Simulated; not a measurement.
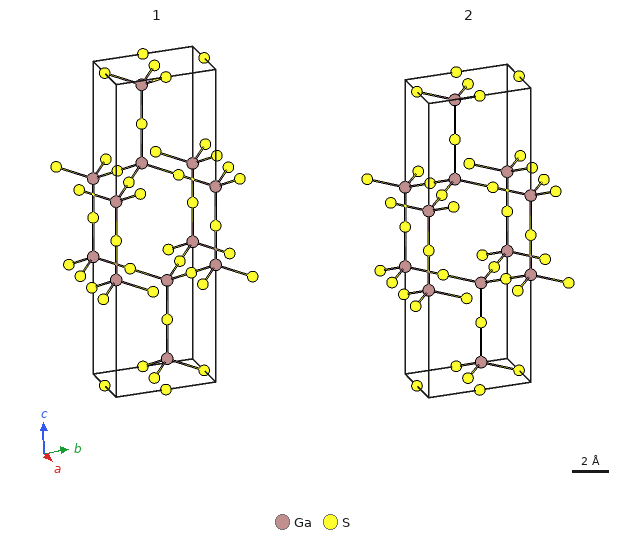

Two geometries of crystalline GaS₂ (a generated structure, set up in R-3m), drawn at one scale. One is the start of a relaxation, the other its converged end. A ball-and-stick model of the conventional cell (3 times the calculation's cell), seen slightly off an axis. Lengths and directions refer to the drawn axes.

All numbers below come from DFT PBE, scalar-relativistic, plane waves, PAW. Settings: plane-wave cutoff 420 eV; k-point mesh 6 × 6 × 6; occupations gaussian; smearing width 0.1 eV; no spin polarisation; cell and atoms relaxed; force threshold 0.01 eV/Å; at most 80 steps.

Q: Which geometry has the lower energy?

A: Structure 1 is the relaxed one. The largest moves relative to the cell, 0.17 Å, are those of Ga atoms. S stays in place. The volume changes by +1.0 %, with a = b 7.551 → 7.360 Å (−2.5 %), c 16.902 → 17.958 Å (+6.2 %). Among the contacts that change: Ga–S 2.278 → 2.251 Å, Ga–S 2.245 → 2.250 Å. Among the angles between lasting bonds that change: S–Ga–S 103.9° → 109.2°, S–Ga–S 114.4° → 109.7°. The space group, which depends on the tolerance, stays R-3m (No. 166). After 4 accepted moves (5 points after the start) the energy has fallen by 23.2 meV per cell of the calculation. Largest force component: 0.046 eV/Å at the start, 0.0054 eV/Å at the end. The pressure goes from −0.08 to −0.01 GPa. At 1 point the geometry stayed and the basis and grid were re-selected for the new cell (energy shift of 0.5 meV per cell of the calculation at most each time). Cost: 76 s on 1 thread of Intel(R) Xeon(R) Platinum 8488C (Sapphire Rapids), with other jobs on the host, peak memory 0.65 GiB.
